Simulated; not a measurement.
System: H4C.

The calculation's input:

```
crystal:
  lattice:
    - [3.3814301039, -3.3820094015, 0.0]
    - [3.3814301039, 3.3820094015, 0.0]
    - [0.0, 0.0, 3.8940632814]
  atoms:
    - { symbol: H, position: [0.3144097145, 0.4999845687, 0.6618838778] }
    - { symbol: H, position: [0.5000154313, 0.6855902855, 0.3381161222] }
    - { symbol: H, position: [0.8144097145, 0.9999845687, 0.8381161222] }
    - { symbol: H, position: [1.54313e-05, 0.1855902855, 0.1618838778] }
    - { symbol: H, position: [0.1855902855, 1.54313e-05, 0.8381161222] }
    - { symbol: H, position: [0.9999845687, 0.8144097145, 0.1618838778] }
    - { symbol: H, position: [0.6855902855, 0.5000154313, 0.6618838778] }
    - { symbol: H, position: [0.4999845687, 0.3144097145, 0.3381161222] }
    - { symbol: C, position: [0.5, 0.5, 0.5] }
    - { symbol: C, position: [0.0, 0.0, 0.0] }
kpoints:
  mp_grid: { grid: [6, 6, 8] }
  band_path:
    path:
      - [0.0, 0.0, 0.0]
      - [-0.5, 0.5, 0.0]
      - [0.0, 0.0, 0.5]
      - [0.4999143633, 0.4999143633, 0.5]
      - [-0.4999143633, 0.5000856367, 0.5]
      - [0.0, 0.5, 0.0]
      - [0.0, 0.5, 0.5]
    npoints: 1
hamiltonian:
  xc: r2scan
  dispersion: rvv10
scf:
  occupations: { method: fermi_dirac, width: 0.03 }
  n_extra_bands: 6
output:
  forces: true
  stress: true
  eigenvalues: true
  write_density: true
  write_potential: true
  elf: true
  volumetric_format: npy
```

Launched as:

```sh
dft run input.yaml --threads 4 --pin off --max-ram 4608MiB --backend cpu --events-out ev --progress --plain --runs-dir out
```

Below, planes, directions and counts refer to the conventional cell (a = 4.78 Å, b = 4.78 Å, c = 3.89 Å, α = 90.00°, β = 90.00°, γ = 90.01°).

Space group P4₂/nmc (the run itself found Ccce); a cell that goes back to a database of computed crystals (as listed there, or changed since), not necessarily the ambient phase; started from the Sn4Ir-68 prototype, which need not be the ambient phase.

Level of theory: DFT, r2SCAN+rVV10, plane waves, PAW.

What will maps of the valence pseudo-density and electron localisation function show?

C–H (1.09 Å): ρ at the midpoint is about 2 e/Å³; the ELF climbs to about 1 towards the hydrogen, as it does in any bond to H (a covalent bond by its length).

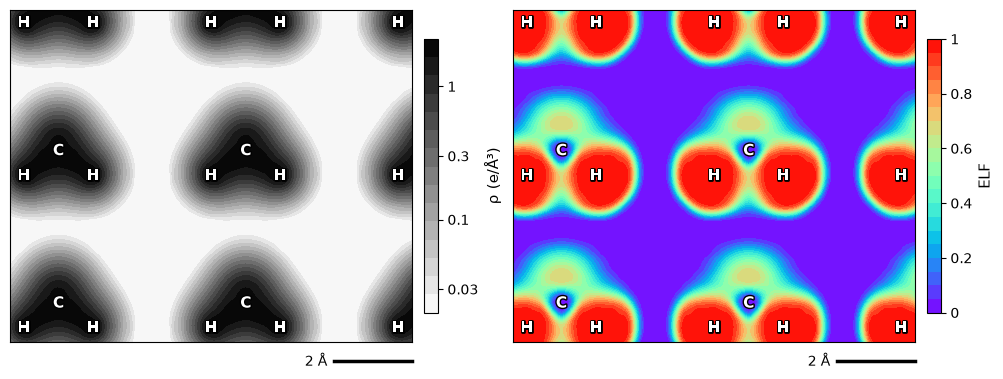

Computed valence pseudo-density and electron localisation function on the (010) plane of the conventional cell, in this order. 

In a PAW calculation such maps are meaningful between the atoms, not at the nuclei.

Timing: the r2SCAN+rVV10 single point behind this (10 atoms in its input) took 6.8 s on 4 threads of Arm Neoverse V1, with a peak memory of 0.64 GiB. The host was shared, so the time is rough. The program was a development build.
